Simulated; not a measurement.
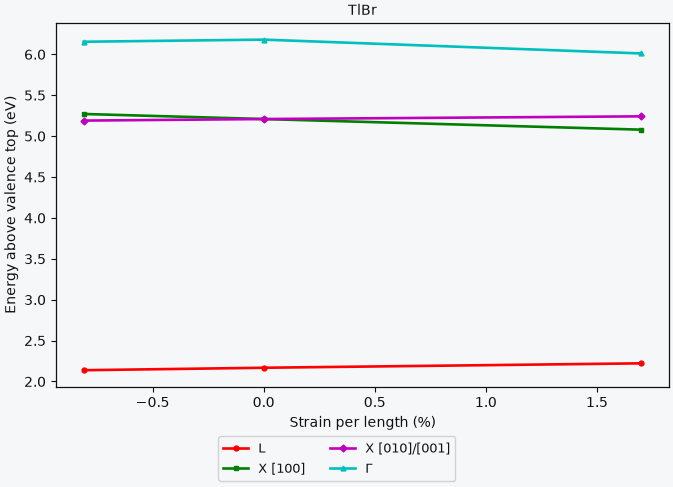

Lowest conduction level at each named k point, counted from the valence-band top at L.

System: rocksalt TlBr, space group Fm-3m, 2 atoms in the primitive cell, relaxed with r2SCAN; unstrained, cubic a = 6.681 Å. The cell is strained along x with the other two lengths held; symmetry fixes the atoms. Points keep the names of the unstrained cell; those that the strain makes unlike carry their directions on the cubic axes x, y, z. Computed with an electronic-structure code: PBE, built-in PAW set, no spin polarisation, no spin-orbit coupling, 6×6×6 k mesh, 420 eV cutoff, Fermi-Dirac smearing of 0.02 eV.

Q: How does the strain split the X points of the conduction band?

A: Unstrained, the X points are equivalent. At +1.7 % the lowest conduction level is 5.08 eV at X [100] and 5.24 eV at X [010]/[001] above the valence top, a splitting of 0.16 eV, or 96 meV for each 1 % of strain on average.

Q: Which of these conduction levels is lowest, and does that change?

A: The lowest is the one at L, over the whole range, so among these points the gap stays direct.

The values:
```csv
strain,L (eV),X [100] (eV),X [010]/[001] (eV),Γ (eV)
−0.81 %,2.14,5.27,5.19,6.15
0 %,2.17,5.21,5.21,6.18
+1.7 %,2.22,5.08,5.24,6.01
```

Spin-orbit coupling is left out, which matters for Tl and Br. The usual form of TlBr is CsCl-type.

Time and hardware: 3 timed runs behind this (PBE single point; inputs of 2 atoms) needed 0.59 to 0.86 s of wall time each, on 4 threads of Arm Neoverse V1 (where recorded). Launch command of the longest: `dft run input.yaml --threads 4 --pin off --max-ram 3686MiB --backend cpu --events-out ev --progress --plain --runs-dir out`. Some hosts were shared with other jobs. The program was a development build.
